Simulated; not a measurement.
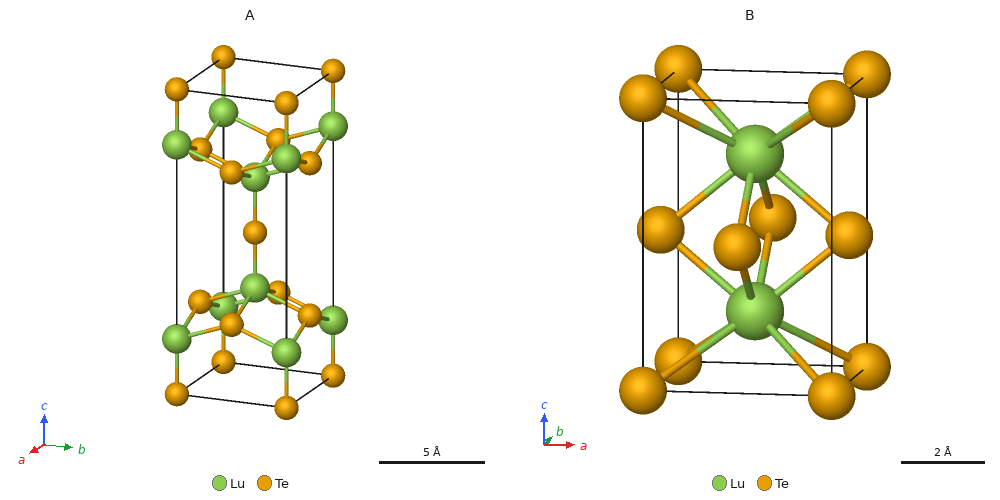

Two structures of Lu₂Te₃, each relaxed to rest (conventional cells in solid outline, small ones repeated, not to one scale). Method: DFT PBE, scalar-relativistic, plane waves, PAW, without spin polarisation.

### What are A and B?

A: 10 atoms a cell on a body-centred tetragonal lattice, I4/mmm. B: 5 atoms a cell on a primitive tetragonal lattice, P4/mmm.

### A or B: which is lower in energy?

A is lower, by 457 meV/atom at this level of theory (energies at zero smearing). Volumes: A 49.0, B 31.0 Å³/atom.

One or both may be structure types tried for this composition rather than known phases.

Of two timed runs behind this (PBE cell relaxation), the shorter took 2.2 min of wall time and the longer 3 min, on one thread of Intel Xeon 6975P-C (Granite Rapids). Shared hosts; development build.
